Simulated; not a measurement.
MgI$_{2}$

```xyz
12
Lattice="7.4629 0.0000 0.0000 0.0000 7.4629 0.0000 0.0000 0.0000 7.4629" Properties=species:S:1:pos:R:3 pbc="T T T"
Mg    0.0000    0.0000    0.0000
Mg    3.7315    3.7315    0.0000
Mg    3.7315    0.0000    3.7315
Mg    0.0000    3.7315    3.7315
I     5.5972    1.8657    1.8657
I     1.8657    5.5972    1.8657
I     1.8657    1.8657    5.5972
I     5.5972    5.5972    5.5972
I     1.8657    1.8657    1.8657
I     5.5972    5.5972    1.8657
I     5.5972    1.8657    5.5972
I     1.8657    5.5972    5.5972
```

Space group Fm-3m; a cell that goes back to a database of computed crystals (as listed there, or changed since), not necessarily the ambient phase; started from the CaF2-225 prototype, which need not be the ambient phase.

Computed with DFT, r2SCAN+rVV10, plane waves, PAW.

The density is the valence pseudo-density of a PAW calculation; it isn't the true density close to the nuclei.

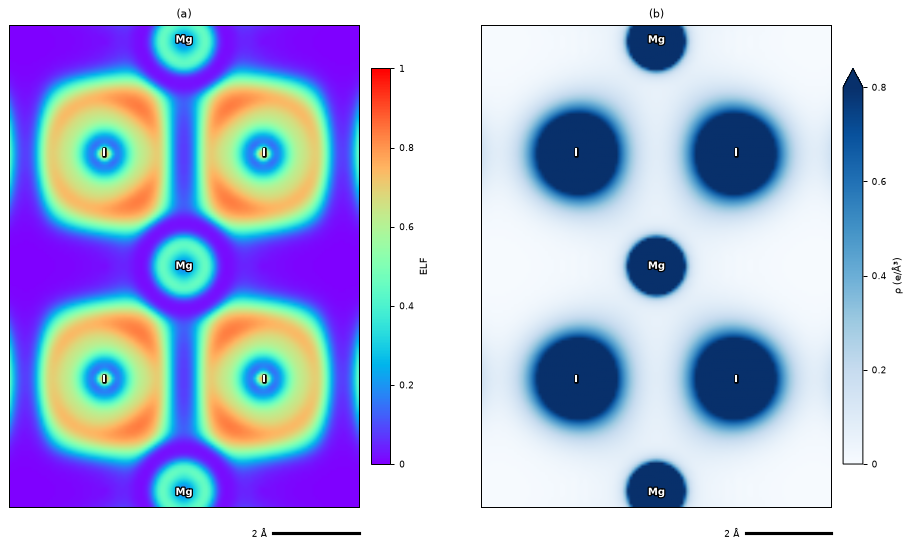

Figure 1. (a) ELF; (b) valence electron density on the (011) plane of the conventional cell.

Q: What do the fields say about this system?

A: Atoms in the plane: Mg and I. Mg–I (3.23 Å): ρ at the midpoint is about 0.16 e/Å³, with its minimum of 0.08 e/Å³ about 1.1 Å from Mg; the ELF peaks at about 0.85 in the valence shell of I, 1.4 Å from its nucleus, and falls to about 0 next to Mg (an ionic contact with no shared pair). Between the atoms the lowest density in this plane is 0.003 e/Å³.

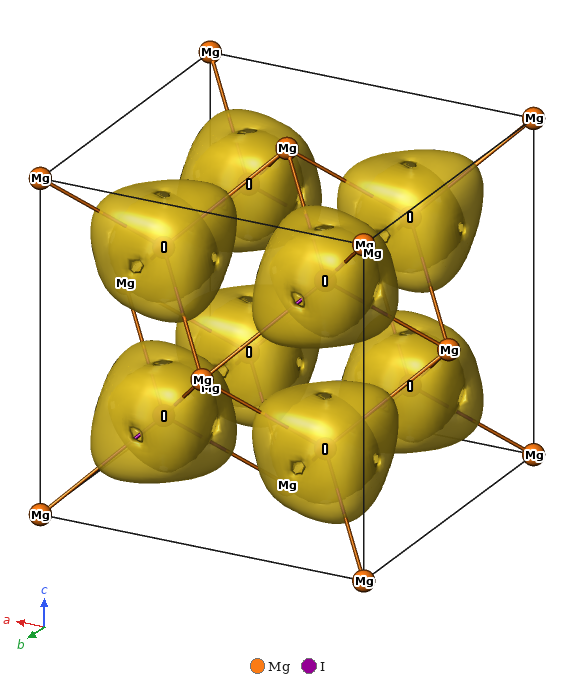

Figure 2. Isosurface of the electron localisation function at 0.7 (yellow), seen at an oblique angle. Only the valence region is drawn (cores and ρ < 0.01 e/Å³ removed). Sticks mark near contacts.

Q: Where are the electrons localised?

A: The ELF exceeds this value in eight regions wrapped around I (the valence shell of each), counted in one cell of 12 atoms. Any copies at cell faces, edges or corners count once.

Q: Metal or insulator at this level of theory?

A: It is gapped, with a Kohn–Sham gap of 1.3 eV on the k-point mesh, an upper bound to the gap of this method.

The r2SCAN+rVV10 relaxation behind this (3 atoms in its input) took 15 s (wall time) on 2 threads of AMD EPYC 7R13 (Zen 3), with a peak memory of 0.95 GiB. Launch command: `dft run input.yaml --threads 2 --pin off --max-ram 29491MiB --backend cpu --events-out ev --progress --plain --runs-dir out`. The host was shared with other jobs. The program was a development build.
